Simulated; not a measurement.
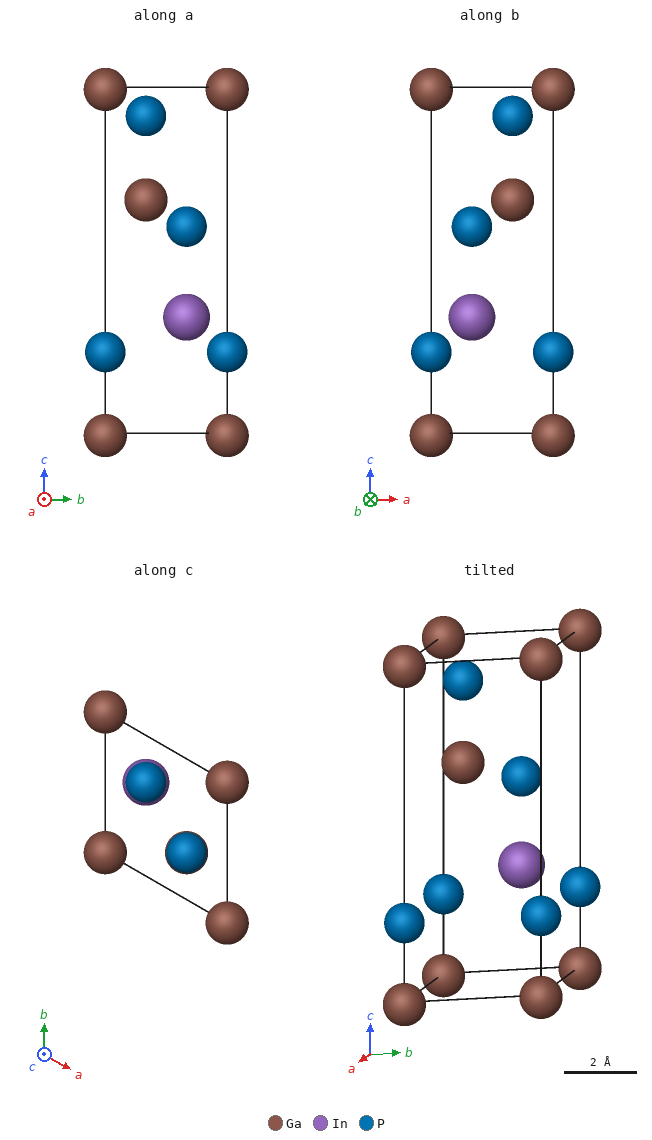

The figure gives a spheres-only picture of the atoms, viewed along the a axis, along the b axis, along the c axis and slightly off an axis. The parallelepiped is the conventional unit cell.

Lattice parameters: a = 3.960 Å, b = 3.960 Å, c = 9.740 Å, α = 90.00°, β = 90.00°, γ = 120.00°.

> Record the structure as a table of Wyckoff sites, with free fractional coordinates to two decimals.

Space group P3m1 (No. 156).
| atom | site | x | y | z |
| --- | --- | --- | --- | --- |
| Ga | 1a | 0.00 | 0.00 | 0.99 |
| Ga | 1c | 0.6667 | 0.3333 | 0.67 |
| In | 1b | 0.3333 | 0.6667 | 0.34 |
| P | 1c | 0.6667 | 0.3333 | 0.92 |
| P | 1b | 0.3333 | 0.6667 | 0.60 |
| P | 1a | 0.00 | 0.00 | 0.23 |

The structure was taken from a structure type filled with these elements by a generator (whether the compound takes this form wasn't checked). Earlier steps of the study may have refined or changed the cell and positions. A calculation with the program used it as input.
